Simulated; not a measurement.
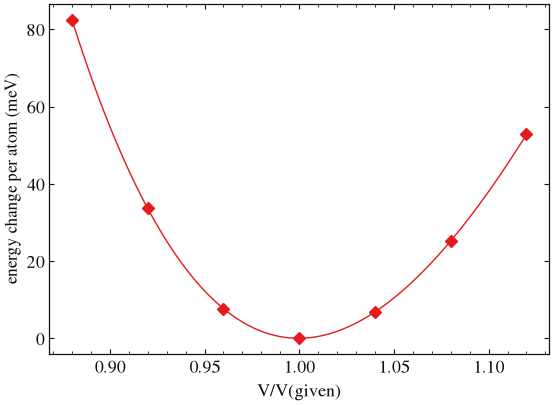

Plotted: energy change per atom against V/V(given).

Method: plane-wave DFT, scalar-relativistic PAW made under PBE with cores redone for the functional, no dispersion; the given relaxed cell is scaled uniformly, energy at zero smearing counts from the unscaled cell, pressure at the given Fermi-Dirac smearing is positive in compression. Level: RPBE, no spin polarisation.

Question: For which of these solids was it computed?
A. Te, P6_3/mmc (No. 194), 33.5 Å³/atom
B. Mg, Im-3m (No. 229), 23.7 Å³/atom
C. Rb, P6_3/mmc (No. 194), 100.8 Å³/atom

Answer: A, Te: energy change per atom from 0.00 meV to 82.47 meV, V0 33.52 Å³/atom, B0 43.2 GPa. The others give: Rb, energy change per atom from 0.00 meV to 13.35 meV, V0 101 Å³/atom, B0 2.36 GPa; Mg, energy change per atom from 0.00 meV to 44.04 meV, V0 23.68 Å³/atom, B0 33.6 GPa.

Time and hardware: 21 timed runs behind this (RPBE equation of state) needed 0.8 to 10 s of wall time each (median 5.7 s), on 2 threads of Arm Neoverse N1 or Arm Neoverse V1. The hosts were shared with other jobs. The program was a development build.
